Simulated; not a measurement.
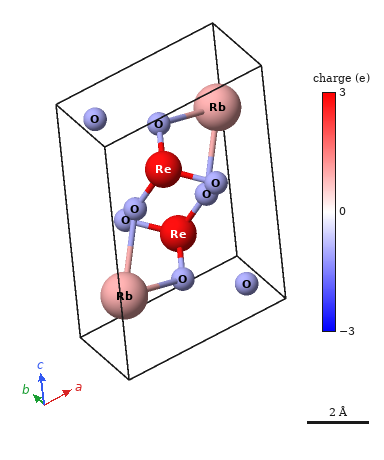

Drawn in the ball-and-stick manner and seen slightly off an axis. The frame is the simulation cell; atoms at its boundary are shown with their periodic copies. The atoms of this RbReO4 cell are coloured by their Bader charge.

All computed values are from DFT, PAW plane waves, r2SCAN. Settings: E_cut = 500 eV, k-grid 5×5×5, Fermi-Dirac smearing of 0.1 eV, no spin polarisation. The pressure of the cell is -11 GPa.

Q: Which element is the most positive, and which the most negative?

A: Most positive: Re; most negative: O. Charges: about Rb +0.9 e; Re +2.8 e; O -0.9 e.

About the cell: it is a generated cell, made by putting these elements into a known structure type (the compound may or may not exist in this form), and it is unrelaxed. It was run through an electronic-structure code as a DFT input.

At this level of theory the cell isn't at rest (stretched, at -11 GPa and force components up to 2.5 eV/Å), so its distances can differ from those at equilibrium, the more so the softer the solid.

The run behind this (12 atoms in its input) took 3.9 min of wall time on one thread (processor not recorded). The program was a development build.
